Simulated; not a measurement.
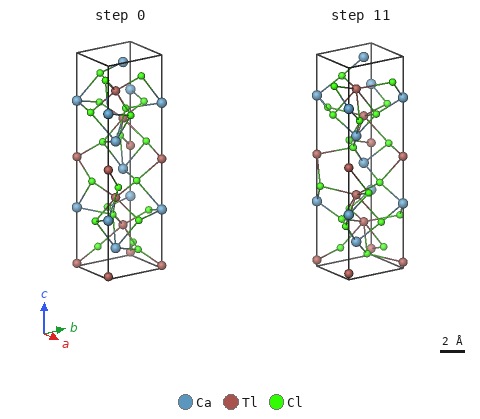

The structure of solid CaTlCl3 (built on the NaNbO3-161 type type) before (left) and after (right) a relaxation, at one scale.

Style: ball-and-stick. Shown: the conventional cell (3 times the calculation's cell), slightly off an axis. Lengths and directions refer to the drawn axes.

These are results of an electronic-structure code, DFT, PBEsol, plane waves, PAW, not measurements.

The input:
```yaml
crystal:
  lattice:
    - [3.65842622, 2.11219336, 6.14932904]
    - [-3.65842622, 2.11219336, 6.14932904]
    - [0.0, -4.22438672, 6.14932904]
  atoms:
    - { symbol: Ca, position: [0.72434211, 0.72434211, 0.72434211] }
    - { symbol: Ca, position: [0.22434211, 0.22434211, 0.22434211] }
    - { symbol: Tl, position: [0.9870835, 0.9870835, 0.9870835] }
    - { symbol: Tl, position: [0.4870835, 0.4870835, 0.4870835] }
    - { symbol: Cl, position: [0.75794767, 0.32719255, 0.17493517] }
    - { symbol: Cl, position: [0.17493517, 0.75794767, 0.32719255] }
    - { symbol: Cl, position: [0.32719255, 0.17493517, 0.75794767] }
    - { symbol: Cl, position: [0.82719255, 0.25794767, 0.67493517] }
    - { symbol: Cl, position: [0.25794767, 0.67493517, 0.82719255] }
    - { symbol: Cl, position: [0.67493517, 0.82719255, 0.25794767] }
kpoints:
  mp_grid: { grid: [4, 4, 4] }
hamiltonian:
  xc: pbesol
scf:
  occupations: { method: fermi_dirac, width: 0.03 }
relax:
  f_tol: 0.01
  cell: {}
  max_steps: 120
```

Run as
```bash
dft run input.yaml --threads 4 --pin off --max-ram 4608MiB --backend cpu --events-out ev --progress --plain --runs-dir out
```

### Summarise the run.

The largest moves relative to the cell, 1.12 Å, are those of Cl5, Cl6, Cl7, Cl8, Cl9 and Cl10. Cl5 goes roughly along [2 1 0]. By element the largest moves are Cl 1.12 Å, Ca 0.57 Å, Tl 0.29 Å. Cell: a = b 7.317 → 7.428 Å (+1.5 %), c 18.448 → 18.308 Å (−0.8 %). Volume +2.3 %. Some distances before and after: Tl3–Cl10 2.535 → 3.184 Å, Ca1–Cl10 3.331 → 2.717 Å, Ca1–Cl5 3.147 → 2.690 Å, Tl3–Cl5 2.833 → 3.221 Å. Bond angles that change, for instance: Ca1–Cl7–Ca2 107.5° → 153.5°, Cl5–Ca2–Cl10 138.1° → 173.1°, Cl8–Ca2–Cl9 117.2° → 95.9°. The space group stays R3c (No. 161). The energy falls by 748 meV per atom in 10 accepted moves (11 points after the start). Largest force component: 1.9 eV/Å at the start, 0.0014 eV/Å at the end. The pressure goes from 5.45 to −0.01 GPa. At 1 point the geometry stayed and the basis and grid were re-selected for the new cell (energy shift of less than 0.05 meV per atom at most each time). The run took 2.4 min on 4 threads of Intel(R) Xeon(R) Processor @ 2.50GHz (Skylake/Cascade Lake), with other jobs on the host, peak memory 0.77 GiB.
